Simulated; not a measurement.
Consider SrHfO3.

The calculation's input:

```
crystal:
  lattice:
    - [4.1180616823, 0.0, 0.0]
    - [0.0, 4.1180616823, 0.0]
    - [0.0, 0.0, 4.1180616823]
  atoms:
    - { symbol: Sr, position: [0.0, 0.0, 0.0] }
    - { symbol: Hf, position: [0.5, 0.5, 0.5] }
    - { symbol: O, position: [0.5, 0.5, 0.0] }
    - { symbol: O, position: [0.5, 0.0, 0.5] }
    - { symbol: O, position: [0.0, 0.5, 0.5] }
kpoints:
  mp_grid: { grid: [6, 6, 6] }
  band_path:
    path: [[0.0, 0.0, 0.0], [0.0, 0.5, 0.0], [0.5, 0.5, 0.0], [0.5, 0.5, 0.5]]
    npoints: 1
hamiltonian:
  xc: pbe
scf:
  occupations: { method: fermi_dirac, width: 0.02 }
  n_extra_bands: 5
output:
  forces: true
  stress: true
  eigenvalues: true
  write_density: true
  write_potential: true
  elf: true
  volumetric_format: npy
```

Command:

```sh
dft run input.yaml --threads 2 --pin off --max-ram 20275MiB --backend cpu --events-out ev --progress --plain --runs-dir out
```

Below, planes, directions and counts refer to the conventional cell (a = 4.12 Å, b = 4.12 Å, c = 4.12 Å, α = 90.00°, β = 90.00°, γ = 90.00°).

Space group Pm-3m; started from the cubic perovskite prototype, which need not be the ambient phase; computed pressure about 4 GPa in this cell.

All numbers below come from DFT, PBE, plane waves, PAW.

### What will maps of the valence pseudo-density and electron localisation function show?

Hf–O (2.06 Å): ρ is about 0.82 e/Å³ halfway; the ELF peaks at about 0.85 in the valence shell of O, 0.6 Å from its nucleus, and drops to about 0.20 between the two atoms; no localised pair shows between them.
Sr–O (2.91 Å): the density is about 0.11 e/Å³ at the midpoint; the ELF is about 0.05 at the midpoint: a closed-shell, largely ionic contact.

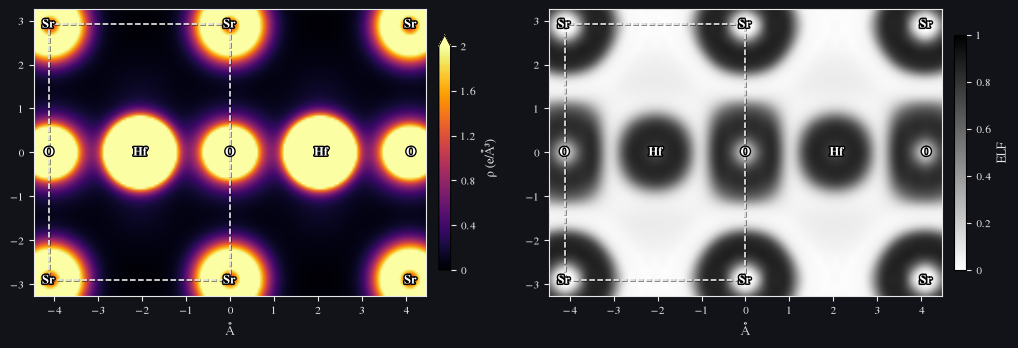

Computed valence pseudo-density and electron localisation function on the (011) plane of the conventional cell, in this order. 

The density is the valence pseudo-density of a PAW calculation; it isn't the true density close to the nuclei.

The PBE single point behind this (5 atoms in its input) took 1.5 s of wall time on 2 threads of AMD EPYC 7R13 (Zen 3), with a peak memory of 0.58 GiB. The host was shared with other jobs. The program was a development build.
